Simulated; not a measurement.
**Run report: CsI, single-point calculation**

The run: single-point calculation of CsI (2 atoms in the cell). Method and program: DFT PBEsol, scalar-relativistic, plane waves, PAW, no spin polarisation.

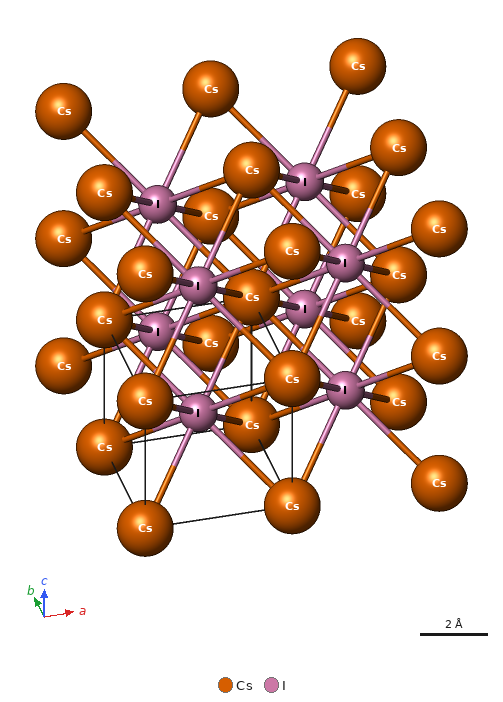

Fig. 1: The structure (ball-and-stick view of the cell of the calculation, repeated 2 × 2 × 2, seen at an oblique angle). Near neighbours in the crystal (not all of them lie inside the picture): Cs has 8 I at 3.97 Å; I has 8 Cs at 3.97 Å.

The input:
```yaml
crystal:
  lattice:
    - [4.5818718156, 0.0, 0.0]
    - [0.0, 4.5818718156, 0.0]
    - [0.0, 0.0, 4.5818718156]
  atoms:
    - { symbol: Cs, position: [0.0, 0.0, 0.0] }
    - { symbol: I, position: [0.5, 0.5, 0.5] }
basis:
  ecutwfc: 420
  ecutrho_ratio: 4
kpoints:
  mp_grid: { grid: [8, 8, 8] }
hamiltonian:
  xc: pbesol
scf:
  occupations: { method: gaussian, width: 0.05 }
output:
  forces: true
  stress: true
  eigenvalues: true
```

Hardware: 8 threads of Arm Neoverse V2, 24 GiB of memory available, shared host.

Command:
```bash
dft run input.yaml --threads 8 --pin off --max-ram 15360MiB --backend cpu --events-out ev --progress --plain --runs-dir out
```

Output:
```
Engine: dft, aarch64-unknown-linux-gnu
Pseudopotentials: kind: paw
Pseudopotential: Cs, paw, valence charge 9, recommended cutoff 420 eV (normal), Cs.paw
Pseudopotential: I, paw, valence charge 17, recommended cutoff 420 eV (normal), I.paw
Functional definition: PBEsol
  exchange = pbesol_x
  correlation = pbesol_c
Crystal: 2 atoms, lattice volume = 96.190 Å³
Basis set: ecut = 420 eV, 1863 PW (Γ), exchange–correlation on 64×64×64 points (8 copies of the dense FFT grid, shifted against one another)
Bands: 17, of which v1, the nominal top of the filled ones, is band 13 counted from 1 (12 counted from 0)
Symmetry: 48 space group operations
Space group: Pm-3m (ITA 221), of the structure as read, at distance tolerance 4.6e-5 Å
k-points: 35 of 512
Non-local potential: Cs, projectors of the file, l = 0: 3, l = 1: 2, l = 2: 2, l = 3: 2
Non-local potential: I, projectors of the file, l = 0: 2, l = 1: 2, l = 2: 2, l = 3: 2
PAW form: soft (Blöchl's): semilocal exchange-correlation on the pseudo side does not see the compensation charge
PAW frozen core: Cs, regenerated for the run's functional, and the local potential with it (the file was generated under x = pbe(κ = 0.804, μ = 0.2195149727645171), c = pbe(β = 0.06672455060314922))
PAW frozen core: I, regenerated for the run's functional, and the local potential with it (the file was generated under x = pbe(κ = 0.804, μ = 0.2195149727645171), c = pbe(β = 0.06672455060314922))
PAW one-centre angular grid: Cs, 194 points (default); XC on 64 Gauss nodes
PAW one-centre angular grid: I, 590 points (default); XC on 64 Gauss nodes
Initial density: superposition of atomic densities (neutral atoms: chi_scale 0, normalization atom), corrected by the library's trained network
Initial wavefunctions: pseudopotential atomic-orbital guess
Functional: x = pbesol(κ = 0.804, μ = 0.12345679012345678), c = pbesol(β = 0.046)
SCF iter   1: F=—  HF=-13021.163612 eV  |F-HF|=—  |Δ(HF+E_count)|=         —  Δρ=1.58e-3  dr2=2.97e-3  ethr=1.77e-3  ⟨swp⟩=8.4  Hψ=3496  notcnv=0
preconditioner: auto → Resta (q_TF=auto, 2.194 Å⁻¹)  ε∞=2.7  [insulator: Δε(μ)=3.675 eV  Ē_g=10.740 eV  σ=0.050 eV  W_gap=1.00  n_scr=18 (ndim 8)  ℏωp=14.2 eV  f_vac=0.027  D(μ)=0.00/eV (n_scr^D=0)  ε∞_Penn≈2.7]
SCF iter   2: F=—  HF=-13021.163977 eV  |F-HF|=—  |Δ(HF+E_count)|=   3.65e-4  Δρ=8.58e-4  dr2=7.82e-4  ethr=1.14e-5  ⟨swp⟩=2.7  Hψ=1362  notcnv=0
SCF iter   3: F=—  HF=-13021.164430 eV  |F-HF|=—  |Δ(HF+E_count)|=   4.53e-4  Δρ=1.93e-4  dr2=4.11e-5  ethr=3.01e-6  ⟨swp⟩=2.0  Hψ=840  notcnv=0
SCF iter   4: F=—  HF=-13021.164484 eV  |F-HF|=—  |Δ(HF+E_count)|=   5.46e-5  Δρ=2.52e-5  dr2=5.91e-7  ethr=1.58e-7  ⟨swp⟩=2.0  Hψ=844  notcnv=0
iter 5 did not close the SCF: its close was put off for the readings that it lacked (scf_convergence_deferred on its scf_iter line)
SCF iter   5: F=-13021.164486 eV  HF=-13021.164486 eV  |F-HF|=3.80e-8  |Δ(HF+E_count)|=   1.61e-6  Δρ=5.81e-6  dr2=2.96e-8  ethr=2.27e-9  ⟨swp⟩=2.7  Hψ=1034  notcnv=0
SCF iter   6: F=-13021.164486 eV  HF=-13021.164486 eV  |F-HF|=6.31e-10  |Δ(HF+E_count)|=   5.10e-8  Δρ=1.23e-6  dr2=1.62e-9  ethr=1.14e-10  ⟨swp⟩=4.8  Hψ=3004  notcnv=0
SCF 1 converged in 6 iterations: F = -13021.164486 eV  dr2 = 1.62e-9
  greatest PAW one-centre occupation: 0.999 electrons in one spin orbital (limit 2), on the I atom at site 1 (counted from 0), in its partial waves of l = 2
SCF converged after 6 iterations
Free energy (F): -13021.164486 eV
Harris-Foulkes:  -13021.164486 eV  (|F-HF|=6.31e-10)
Internal energy: -13021.164486 eV  (E = F + TS)
E sigma→0 (E₀):  -13021.164486 eV
Fermi energy:    5.616655 eV
--- Per-component energies (eV) ---
  E_band       = -439.299548
  E_kinetic    = 331.732697
  E_local      = -2461.389244  (includes V_loc(G=0)·N_el)
  E_nonlocal   = -57.128688
  E_hartree    = 1221.263992
  E_xc         = -300.186391
  E_vxc        = -255.022719  (∫ρ·V_xc dr)
  E_paw        = -9720.784641  (= ΣΔE_a)
  E_vpaw       = -440.021681  (= ΣTr[D̂ρ^β])
  E_aug_tail   = 0.000015  (compensation charges beyond the density's cutoff)
  E_ewald      = -2035.228527
  E_core_change = 0.556302  (= ΣΔE_core)
  E_smearing   = -0.000000  (= −TS)
  E_closure    = 0.000000  (closes the sum)
  Σ components = -13021.164486   (vs F -13021.164486, Δ=0.00e0)
--- Forces (eV/Å), atoms counted from 1 ---
  atom   1  Cs    -0.00000000     0.00000000     0.00000000
  atom   2  I      0.00000000     0.00000000    -0.00000000
  max |Σ_I F_I| component: 1.66e-29 eV/Å
--- Stress (GPa, compression-positive) ---
       -0.555197       0.000000       0.000000
        0.000000      -0.555197       0.000000
        0.000000       0.000000      -0.555197
  P = ⅓ Tr σ = -0.5552 GPa (-5.552 kbar)
--- Band table (eV; the first three rows and the last of 35) ---
  k-point 0: bands = ["-39.0882", "-39.0882", "-39.0882", "-39.0868", "-39.0868", "-16.5838", "-6.9052", "-3.2649", "-3.2649", "-3.2649", "3.6849", "3.6849", "3.6849", "7.4587", "7.8891", "7.8891", "11.5208"]
  k-point 1: bands = ["-39.0882", "-39.0882", "-39.0882", "-39.0868", "-39.0868", "-16.5803", "-6.9059", "-3.2899", "-3.2558", "-3.2558", "3.3906", "3.6641", "3.6641", "7.8143", "7.9821", "8.2331", "11.4504"]
  k-point 2: bands = ["-39.0882", "-39.0882", "-39.0882", "-39.0868", "-39.0867", "-16.5718", "-6.9085", "-3.3446", "-3.2335", "-3.2335", "2.8264", "3.6128", "3.6128", "8.2519", "8.5940", "9.1217", "11.3821"]
  k-point 34: bands = ["-39.0882", "-39.0882", "-39.0882", "-39.0865", "-39.0865", "-16.5177", "-6.6372", "-3.5160", "-3.5160", "-3.5160", "2.4725", "2.4725", "2.4725", "10.8123", "10.8123", "10.8123", "11.5527"]
```

Key numbers:

- outcome: converged
- space group (tolerance 0.01 Å): Pm-3m (221)
- electrons treated: 26
- free energy: −13021.1645 eV
- Fermi energy: 5.617 eV
- gap on the k-point mesh: 3.68 eV
- pressure: −0.56 GPa
- largest force (length of the vector): under 0.001 eV/Å
- wall time: 0.62 s (CPU time 3.3 s)
- peak memory: 0.47 GiB
